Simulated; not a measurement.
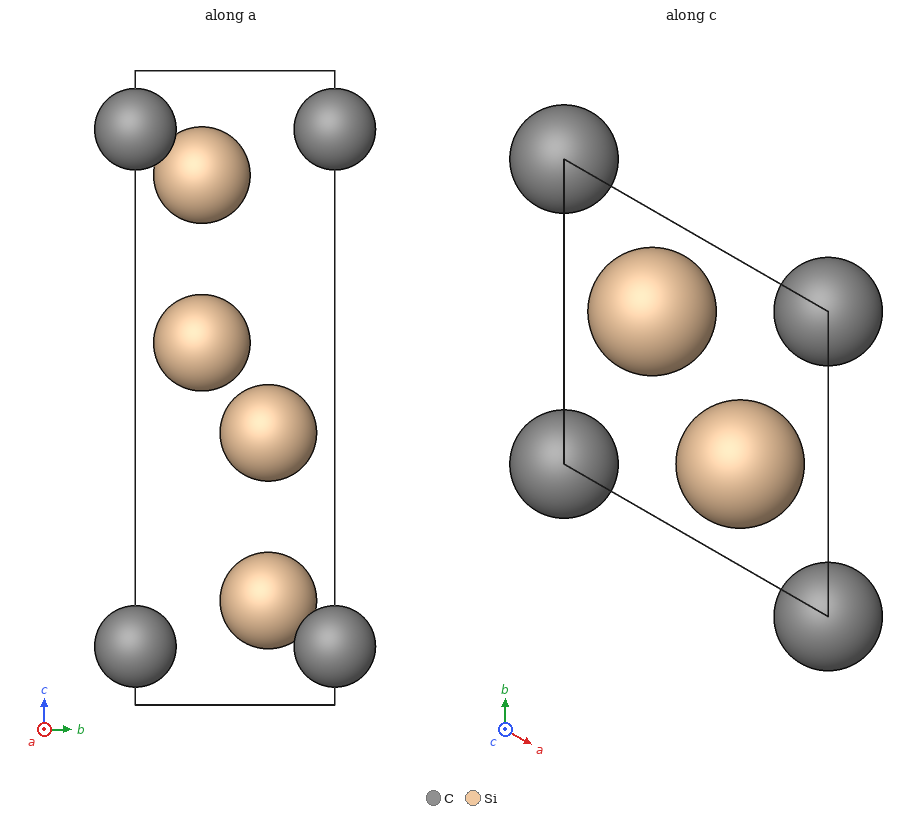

Spheres-only drawing of the structure, looking along the a axis and along the c axis. Atoms at the boundary of the conventional unit cell (the box) are drawn once for each face, edge or corner they touch.

Si$_{2}$C, space group P-3m1 (No. 164), a = 3.21 Å, b = 3.21 Å, c = 8.85 Å, α = 90.00°, β = 90.00°, γ = 120.00°.

Theory: DFT, r2SCAN, plane waves, PAW. Numerical settings: 500 eV cutoff, a 12×12×4 grid in reciprocal space, Fermi-Dirac smearing of 0.02 eV, no spin polarisation.

What is the electronic character?

Answer. No gap: in this calculation bands cross the Fermi level.

Would the cell expand or shrink if it could?

Answer. The computed pressure is 0.0 GPa, close to zero.

The initial geometry was a structure type filled with these elements by a generator (whether the compound takes this form wasn't checked). Earlier steps of the study, as a rule a relaxation of our own, may have changed the cell and positions, so they can lie some per cent off the listed ones. An electronic-structure calculation with the program was run on it.

Cost: the r2SCAN single point behind this (6 atoms in its input) took 4.2 s of wall time on 4 threads of Arm Neoverse V2, with a peak memory of 0.58 GiB. The command was `dft run input.yaml --threads 4 --pin off --max-ram 6451MiB --backend cpu --events-out ev --progress --plain --runs-dir out`. The host was shared, and the program was a development build.
